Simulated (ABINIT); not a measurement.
**Run report: FeO, hubbard response calculation (part 3 of 3)**

Continued. System: FeO (4 atoms in the cell). Method: Kohn-Sham DFT of a periodic cell, PBEsol, DFT+U, JTH PAW PBE v2.0, spin-polarised (ABINIT 10.8.3); cutoff 598.65 eV, 4×4×3 k-mesh, fermi-dirac of 0.05 eV, collinear spins. The structure was built on a prototype by a generator; it need not be a known phase.

Geometry of the input (Å; fractional positions):
```
3.5024  0.0000  0.0000
0.0000  3.5024  0.0000
0.0000  0.0000  4.3605
Fe 0.0000  0.5000  0.0000
Fe 0.5000  0.0000  0.5000
O  0.0000  0.0000  0.2500
O  0.0000  0.0000  0.7500
```

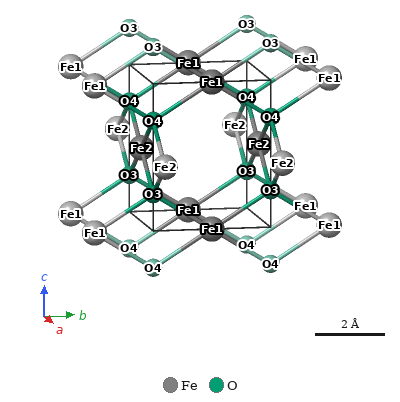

The input geometry (ball-and-stick view of the cell of the calculation, seen slightly off an axis; neighbours outside the cell are drawn fainter; atoms are numbered from 1 in the order of the input).

### Log, continued
```
     iter   Etot(hartree)      deltaE(h)  residm     nres2   difmagsph maxmagsph
 ETOT  1  -280.78645398119    -2.808E+02 1.732E-05 2.946E-01 3.212E+00 3.212E+00
 ETOT  2  -280.79785924651    -1.141E-02 4.691E-04 1.516E+01 6.318E-01 3.592E+00
 ETOT  3  -280.78608442029     1.177E-02 2.619E-03 1.086E-02 5.639E-01 3.144E+00
 ETOT  4  -280.78631286568    -2.284E-04 5.416E-05 4.618E-02 2.083E-02 3.165E+00
 ETOT  5  -280.78629238680     2.048E-05 9.970E-06 6.120E-03 4.018E-02 3.129E+00
 ETOT  6  -280.78629185898     5.278E-07 6.245E-05 3.478E-03 3.296E-03 3.128E+00
 ETOT  7  -280.78629190209    -4.310E-08 7.125E-06 2.929E-03 1.411E-03 3.129E+00
 ETOT  8  -280.78629100592     8.962E-07 3.630E-05 3.342E-04 8.587E-03 3.136E+00
 ETOT  9  -280.78629095901     4.692E-08 4.883E-06 2.559E-04 1.427E-03 3.136E+00
 ETOT 10  -280.78629077138     1.876E-07 2.240E-05 9.548E-05 4.443E-04 3.136E+00
 ETOT 11  -280.78629072729     4.409E-08 3.598E-06 2.369E-05 5.076E-04 3.136E+00
 ETOT 12  -280.78629076608    -3.879E-08 1.498E-05 1.203E-05 5.609E-04 3.137E+00
 ETOT 13  -280.78629077833    -1.225E-08 2.788E-06 9.296E-06 2.080E-04 3.137E+00
 ETOT 14  -280.78629078676    -8.430E-09 1.028E-05 2.441E-05 1.268E-03 3.136E+00
 ETOT 15  -280.78629078259     4.163E-09 2.027E-06 1.068E-05 2.134E-04 3.136E+00
 ETOT 16  -280.78629077904     3.554E-09 7.430E-06 3.598E-06 1.535E-04 3.136E+00
 ETOT 17  -280.78629077840     6.428E-10 1.470E-06 3.296E-07 1.827E-04 3.136E+00
 ETOT 18  -280.78629077858    -1.859E-10 5.331E-06 1.096E-07 2.524E-05 3.136E+00
 ETOT 19  -280.78629077872    -1.407E-10 1.070E-06 1.398E-08 1.696E-05 3.136E+00
 ETOT 20  -280.78629077875    -2.831E-11 3.807E-06 9.270E-09 1.326E-06 3.136E+00
 ETOT 21  -280.78629077877    -2.285E-11 1.050E-06 1.726E-09 1.706E-05 3.136E+00
 ETOT 22  -280.78629077878    -6.139E-12 2.708E-06 3.338E-10 2.185E-06 3.136E+00

 At SCF step   22       nres2   =  3.34E-10 < tolvrs=  1.00E-09 =>converged.

 Cartesian components of stress tensor (hartree/bohr^3)
  sigma(1 1)=  1.06631055E-03  sigma(3 2)=  1.88778148E-11
  sigma(2 2)=  1.06752090E-03  sigma(3 1)=  3.89767797E-13
  sigma(3 3)= -2.37672436E-04  sigma(2 1)= -2.12882833E-13

--- !ResultsGS
iteration_state: {dtset: 2, }
comment   : Summary of ground state results
lattice_vectors:
- [  6.6185405,   0.0000000,   0.0000000, ]
- [  0.0000000,   6.6185405,   0.0000000, ]
- [  0.0000000,   0.0000000,   8.2400984, ]
lattice_lengths: [   6.61854,    6.61854,    8.24010, ]
lattice_angles: [ 90.000,  90.000,  90.000, ] # degrees, (23, 13, 12)
lattice_volume:   3.6095816E+02
convergence: {deltae: -6.139E-12, res2:  3.338E-10, residm:  2.708E-06, diffor: null, }
etotal    :  -2.80786291E+02
entropy   :   0.00000000E+00
fermie    :   1.74811591E-01
cartesian_stress_tensor: # hartree/bohr^3
- [  1.06631055E-03,  -2.12882833E-13,   3.89767797E-13, ]
- [ -2.12882833E-13,   1.06752090E-03,   1.88778148E-11, ]
- [  3.89767797E-13,   1.88778148E-11,  -2.37672436E-04, ]
pressure_GPa:  -1.8596E+01
xred      :
- [  0.0000E+00,   5.0000E-01,   0.0000E+00, Fe]
- [  5.0000E-01,   0.0000E+00,   5.0000E-01, Fe]
- [  0.0000E+00,   0.0000E+00,   2.5000E-01,  O]
- [  0.0000E+00,   0.0000E+00,   7.5000E-01,  O]
cartesian_forces: # hartree/bohr
- [ -8.41670240E-10,  -1.60983475E-09,   6.96636552E-10, ]
- [  9.06492005E-09,   9.33520239E-09,   1.03907158E-09, ]
- [ -4.54629204E-09,  -1.94172821E-08,   2.03193709E-04, ]
- [ -3.67695777E-09,   1.16919144E-08,  -2.03195445E-04, ]
force_length_stats: {min:   1.94557940E-09, max:   2.03195446E-04, mean:   1.01601039E-04, }
...

 Integrated electronic and magnetization densities in atomic spheres:
 ------------------------------------------------------------------------------------------------------------
 Radius=ratsph(iatom), smearing ratsm=  0.0000. Diff(up-dn)=approximate z local magnetic moment.
    Atom    Radius    up_density   dn_density  Total(up+dn)  Diff(up-dn)
    1 Fe   2.11532     8.615215     5.478812     14.094027     3.136402
    2 Fe   2.11532     8.610558     5.491425     14.101983     3.119133
    3  O   1.41465     2.263830     2.210099      4.473929     0.053731
    4  O   1.41465     2.263830     2.210099      4.473929     0.053731
 ------------------------------------------------------------------------------------------------------------
  Sum:                21.753433    15.390436     37.143869     6.362997
 Total magnetization (from the atomic spheres):                6.362997
 Total magnetization (exact up - dn):                          6.462036

 ---------- DFT+U DATA ---------------------------------------------------

 ====== For Atom     1, occupations for correlated orbitals. lpawu =   2

 Atom   1. Occ. for lpawu and for spin  1 =   3.80323
 Atom   1. Occ. for lpawu and for spin  2 =   1.11513
 => On atom   1,  local Mag. for lpawu is       -2.688100

 == Occupation matrix for correlated orbitals:

 Occupation matrix for spin  1
     0.79264    0.00000    0.00000    0.00000   -0.00000
     0.00000    0.69777    0.00000    0.00000   -0.00000
     0.00000    0.00000    0.79233    0.00000   -0.00031
     0.00000    0.00000    0.00000    0.78767   -0.00000
    -0.00000   -0.00000   -0.00031   -0.00000    0.73281

 Occupation matrix for spin  2
     0.16665    0.00000   -0.00000   -0.00000    0.00000
     0.00000    0.17896   -0.00000    0.00000    0.00000
    -0.00000   -0.00000    0.20293    0.00000   -0.02777
    -0.00000    0.00000    0.00000    0.25535   -0.00000
     0.00000    0.00000   -0.02777   -0.00000    0.31124

 ====== For Atom     2, occupations for correlated orbitals. lpawu =   2

 Atom   2. Occ. for lpawu and for spin  1 =   3.80122
 Atom   2. Occ. for lpawu and for spin  2 =   1.12705
 => On atom   2,  local Mag. for lpawu is       -2.674162

 == Occupation matrix for correlated orbitals:

 Occupation matrix for spin  1
     0.79265    0.00000   -0.00000    0.00000    0.00000
     0.00000    0.78770    0.00000    0.00000   -0.00000
    -0.00000    0.00000    0.79236    0.00000    0.00031
     0.00000    0.00000    0.00000    0.69571   -0.00000
     0.00000   -0.00000    0.00031   -0.00000    0.73281

 Occupation matrix for spin  2
     0.16996    0.00000   -0.00000   -0.00000    0.00000
     0.00000    0.25497   -0.00000    0.00000    0.00000
    -0.00000   -0.00000    0.21072    0.00000    0.02719
    -0.00000    0.00000    0.00000    0.17923   -0.00000
     0.00000    0.00000    0.02719   -0.00000    0.31218

 ---------- calculate U, (J) start ----------

 All pawujat  ok and equal to   1
 macro_uj=1 and nspden=2: standard determination of Hubbard U-parameter

*********************************************************************
************************  Linear Response U  ************************

 Info printed for perturbed atom:    1

  Perturbations           Occupations
 --------------- -----------------------------
    alpha [eV]     Unscreened      Screened
 --------------- -----------------------------
   0.0000000000   4.9275970229   4.9275970229
   0.1000000000   4.8838708736   4.9183676817

                    Scalar response functions:
                    Chi0 [eV^-1]:     -0.97169
                    Chi [eV^-1]:      -0.09229

 The scalar U from the two-point regression scheme is   9.80588 eV.
*********************************************************************
*********************************************************************
Note: For more reliable linear regressions of the response
matrices, it is advised that you have more than two points.
See the LRUJ protocol for more information.

 URES      ii    nat       r_max    U(J)[eV]   U_ASA[eV]   U_inf[eV]
 URES       1      2     6.23520     5.18332     3.21319     2.39107
 URES       2     16    12.47030     9.17557     5.68802     4.23269
 URES       3     54    18.70550     9.56943     5.93217     4.41438
 URES       4    128    24.94070     9.65798     5.98707     4.45523
 URES       5    250    31.17580     9.68836     6.00590     4.46924

 ---------- calculate U, (J) end --------------

================================================================================

 ----iterations are completed or convergence reached----

 Mean square residual over all n,k,spin=   32.524E-10; max=  27.075E-07
 reduced coordinates (array xred) for    4 atoms
       0.000000000000      0.500000000000      0.000000000000
       0.500000000000      0.000000000000      0.500000000000
       0.000000000000      0.000000000000      0.250000000000
       0.000000000000      0.000000000000      0.750000000000
 rms dE/dt=  6.8355E-04; max dE/dt=  1.6743E-03; dE/dt below (all hartree)
    1       0.000000005872      0.000000001465     -0.000000013166
    2      -0.000000059695     -0.000000070975     -0.000000015988
    3       0.000000030391      0.000000119324     -0.001674343595
    4       0.000000024637     -0.000000086573      0.001674343046

 cartesian coordinates (angstrom) at end:
    1      0.00000000000000     1.75119040500000     0.00000000000000
    2      1.75119040500000     0.00000000000000     2.18023615500000
    3      0.00000000000000     0.00000000000000     1.09011807750000
    4      0.00000000000000     0.00000000000000     3.27035423250000

 cartesian forces (hartree/bohr) at end:
    1     -0.00000000084167    -0.00000000160983     0.00000000069664
    2      0.00000000906492     0.00000000933520     0.00000000103907
    3     -0.00000000454629    -0.00000001941728     0.00020319370946
    4     -0.00000000367696     0.00000001169191    -0.00020319544517
 frms,max,avg= 8.2953839E-05 2.0319545E-04  -4.551E-11  1.388E-09  9.012E-10 h/b

 cartesian forces (eV/Angstrom) at end:
    1     -0.00000004328042    -0.00000008278103     0.00000003582249
    2      0.00000046613693     0.00000048003541     0.00000005343121
    3     -0.00000023377974    -0.00000099847679     0.01044864064585
    4     -0.00000018907677     0.00000060122241    -0.01044872989955
 frms,max,avg= 4.2656579E-03 1.0448730E-02  -2.340E-09  7.140E-08  4.634E-08 e/A
 length scales=  1.000000000000  1.000000000000  1.000000000000 bohr
              =  0.529177210544  0.529177210544  0.529177210544 angstroms
 Fermi (or HOMO) energy (hartree) =   0.17481   Average Vxc (hartree)=  -0.38773
 Magnetization (Bohr magneton)=  6.46201768E+00
 Total spin up =  2.52310088E+01   Total spin down =  1.87689912E+01
 Eigenvalues (hartree) for nkpt=  26  k points, SPIN UP:
 kpt#   1, nband= 28, wtk=  0.02083, kpt=  0.0000  0.0000  0.0000 (reduced coord)
  -3.10935   -3.10523   -1.86929   -1.86857   -1.86534   -1.86434   -1.85892   -1.85501
  -0.56419   -0.47032   -0.12418   -0.04410   -0.04386   -0.00789   -0.00765    0.01957
   0.04802    0.05621    0.06537    0.07089    0.07187    0.07226    0.12274    0.17280
   0.18473    0.19306    0.19347    0.36446
      occupation numbers for kpt#   1
   1.00000    1.00000    1.00000    1.00000    1.00000    1.00000    1.00000    1.00000
   1.00000    1.00000    1.00000    1.00000    1.00000    1.00000    1.00000    1.00000
   1.00000    1.00000    1.00000    1.00000    1.00000    1.00000    1.00000    0.74907
   0.00452    0.00005    0.00004    0.00000
 prteigrs : prtvol=0 or 1, do not print more k-points.

 Eigenvalues (hartree) for nkpt=  26  k points, SPIN DOWN:
 kpt#   1, nband= 28, wtk=  0.02083, kpt=  0.0000  0.0000  0.0000 (reduced coord)
  -2.97748   -2.97420   -1.73825   -1.73815   -1.73517   -1.73485   -1.73373   -1.73050
  -0.55835   -0.46545   -0.10602   -0.00213   -0.00209   -0.00076   -0.00058    0.06330
   0.14323    0.17489    0.17698    0.18339    0.18646    0.18651    0.19602    0.22547
   0.25448    0.27505    0.27506    0.37270
      occupation numbers for kpt#   1
   1.00000    1.00000    1.00000    1.00000    1.00000    1.00000    1.00000    1.00000
   1.00000    1.00000    1.00000    1.00000    1.00000    1.00000    1.00000    1.00000
   1.00000    0.48962    0.23487    0.00929    0.00176    0.00172    0.00001    0.00000
   0.00000    0.00000    0.00000    0.00000
 prteigrs : prtvol=0 or 1, do not print more k-points.

--- !EnergyTerms
iteration_state     : {dtset: 2, }
comment             : Components of total free energy in Hartree
kinetic             :  3.88918788155924E+01
hartree             :  7.75363201716556E+01
xc                  : -1.23105654477605E+01
Ewald energy        : -1.64925160487901E+02
psp_core            :  8.69665422294598E+00
local_psp           : -2.08635778953834E+02
PAW spherical_terms : -2.00561841546673E+01
internal            : -2.80802835833969E+02
'-kT*entropy'       : -1.52884809506944E-03
total_energy        : -2.80804364682064E+02
total_energy_eV     : -7.64107602692094E+03
...

--- !EnergyTermsDC
iteration_state     : {dtset: 2, }
comment             : '"Double-counting" decomposition of free energy'
band_energy         : -3.47813877249767E+01
Ewald energy        : -1.64925160487901E+02
psp_core            :  8.69665422294598E+00
xc_dc               : -7.37606449062102E+01
PAW spherical_terms : -1.60142230345440E+01
internal            : -2.80784761930686E+02
'-kT*entropy'       : -1.52884809506944E-03
total_energy_dc     : -2.80786290778781E+02
total_energy_dc_eV  : -7.64058421095774E+03
...

--- !EnergyTermsWithPAWCore
iteration_state     : {dtset: 2, }
comment             : 'Components of total free energy, including PAW core contributions'
Total energy        : -2.69317470490955E+03
Total energy DC     : -2.69315663100626E+03
Total energy (eV)   : -7.32850171231996E+04
Total energy DC (eV): -7.32845253072364E+04
...

 Cartesian components of stress tensor (hartree/bohr^3)
  sigma(1 1)=  1.06631055E-03  sigma(3 2)=  1.88778148E-11
  sigma(2 2)=  1.06752090E-03  sigma(3 1)=  3.89767797E-13
  sigma(3 3)= -2.37672436E-04  sigma(2 1)= -2.12882833E-13

-Cartesian components of stress tensor (GPa)         [Pressure= -1.8596E+01 GPa]
- sigma(1 1)=  3.13719395E+01  sigma(3 2)=  5.55404488E-07
- sigma(2 2)=  3.14075492E+01  sigma(3 1)=  1.14673645E-08
- sigma(3 3)= -6.99256449E+00  sigma(2 1)= -6.26322919E-09

== END DATASET(S) ==============================================================
================================================================================

 -outvars: echo values of variables after computation  --------
            acell      1.0000000000E+00  1.0000000000E+00  1.0000000000E+00 Bohr
           etotal1    -2.8082250787E+02
           etotal2    -2.8078629078E+02
            fcart1    -3.2317837626E-09 -6.6788791503E-10 -5.1500994311E-09
                       1.1067150704E-08  3.1900584226E-10  5.0511564645E-09
                      -3.8270441295E-09  1.4954367969E-10 -1.8639537263E-04
                      -4.0083228121E-09  1.9933839308E-10  1.8639547157E-04
            fcart2    -8.4167024041E-10 -1.6098347500E-09  6.9663655245E-10
                       9.0649200473E-09  9.3352023892E-09  1.0390715777E-09
                      -4.5462920376E-09 -1.9417282062E-08  2.0319370946E-04
                      -3.6769577693E-09  1.1691914422E-08 -2.0319544517E-04
            rprim      6.6185405195E+00  0.0000000000E+00  0.0000000000E+00
                       0.0000000000E+00  6.6185405195E+00  0.0000000000E+00
                       0.0000000000E+00  0.0000000000E+00  8.2400984455E+00
           strten1     1.0691583672E-03  1.0676521555E-03 -2.2843055451E-04
                      -1.9009386917E-12 -3.2017047669E-12  1.2378201119E-12
           strten2     1.0663105511E-03  1.0675208978E-03 -2.3767243616E-04
                       1.8877814839E-11  3.8976779696E-13 -2.1288283328E-13
           xangst      0.0000000000E+00  1.7511904050E+00  0.0000000000E+00
                       1.7511904050E+00  0.0000000000E+00  2.1802361550E+00
                       0.0000000000E+00  0.0000000000E+00  1.0901180775E+00
                       0.0000000000E+00  0.0000000000E+00  3.2703542325E+00
             xred      0.0000000000E+00  5.0000000000E-01  0.0000000000E+00
                       5.0000000000E-01  0.0000000000E+00  5.0000000000E-01
                       0.0000000000E+00  0.0000000000E+00  2.5000000000E-01
                       0.0000000000E+00  0.0000000000E+00  7.5000000000E-01
 Calculation completed.
```

### File lruj.log
```
.Version 10.8.3 of LRUJ
--------------------------------------------------------|---------------------------------------
 Linear:        -0.9796918    -0.0920271     9.8456342  |    0.0004619    0.0000154    0.0018781
*************************************************************************************************
*************************************************************************************************
```

### Results in brief

| quantity | value |
| --- | --- |
| outcome | converged |
| space group (tolerance 0.01 Å) | P4₂/mmc (131) |
| electrons treated | 44 |
| free energy | −7641.0765 eV |
| Fermi energy of the self-consistent step | 4.741 eV |
| gap on the k-point mesh | none (metallic) |
| net moment of the cell | 6.45 μB |
| pressure | −18.66 GPa |
| largest force (length of the vector) | under 0.001 eV/Å |
| hardware | 1 thread of Arm Neoverse V1, 24 GiB of memory available, shared host |
| wall time | 11 min |
| peak memory | 0.19 GiB |

### Remarks

Points of doubt noted for this run: cell small for linear response; cutoff too low for stress.
